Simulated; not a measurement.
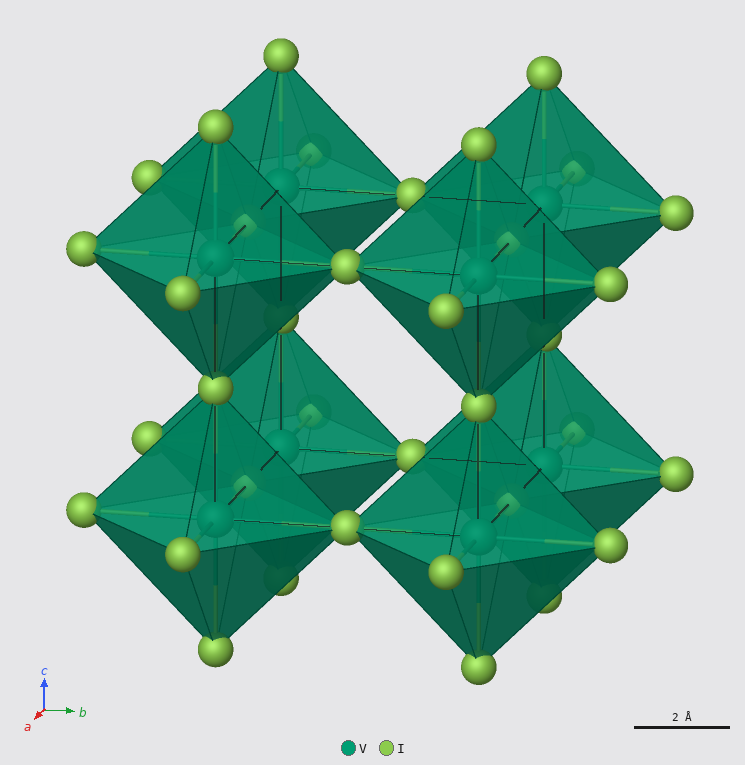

A polyhedral picture of a crystal structure, seen slightly off an axis. The conventional unit cell is outlined; an atom on or near a face, edge or corner is repeated at each equivalent position. A few atoms beyond the faces are included.

VI₃, ReO₃ type, space group Pm-3m (No. 221), a = 5.733 Å, b = 5.733 Å, c = 5.733 Å, α = 90.00°, β = 90.00°, γ = 90.00°. It derives from a structure type filled with these elements by a generator (whether the compound takes this form wasn't checked). Earlier steps of the study, as a rule a relaxation of our own, may have changed the cell and positions, so they can lie some per cent off the listed ones. It went into a calculation with the program.

This one geometry was computed with an electronic-structure code (DFT, plane waves, PAW) at four levels of theory: PBE+U (U_eff = 3.25 eV on V d), PBE+U (U_eff = 3.00 eV on V d), PBE+U (U_eff = 7.00 eV on V d) and PBE+U (U_eff = 1.00 eV on V d).

> Which level gives the highest pressure at this volume, and what does that say about its equilibrium volume?

Highest: PBE+U (U_eff = 7.00 eV on V d) (1.3 GPa), which points to the largest equilibrium volume. Lowest, with the smallest volume: PBE+U (U_eff = 1.00 eV on V d) (-1.5 GPa). Levels within 0.5 GPa of each other can't be told apart.

> How does the band gap change with the level of theory?

All levels give a metal.

> Collect the results in a table.

| level | cutoff (eV) | k-mesh of the run's cell | gap (eV) | pressure (GPa) | absolute moment (μB/atom) |
| --- | --- | --- | --- | --- | --- |
| PBE+U (U_eff = 3.25 eV on V d) | 420 | 6×6×3 | metal | 0.0 | 0.82 |
| PBE+U (U_eff = 3.00 eV on V d) | 420 | 6×6×3 | metal | -0.1 | 0.82 |
| PBE+U (U_eff = 7.00 eV on V d) | 420 | 6×6×3 | metal | 1.3 | 0.82 |
| PBE+U (U_eff = 1.00 eV on V d) | 420 | 6×6×3 | metal | -1.5 | 0.74 |

Gaps are taken on the k-mesh, the band path or extra points of each run.

Cost: 4 timed runs behind this (inputs of 8 atoms) took 21 s to 5.1 min of wall time each, on 2 threads of Arm Neoverse V2. Launch command: `dft run input.yaml --threads 2 --pin off --max-ram 2662MiB --backend cpu --events-out ev --progress --plain --runs-dir out`. The hosts were shared with other jobs. The program was a development build.
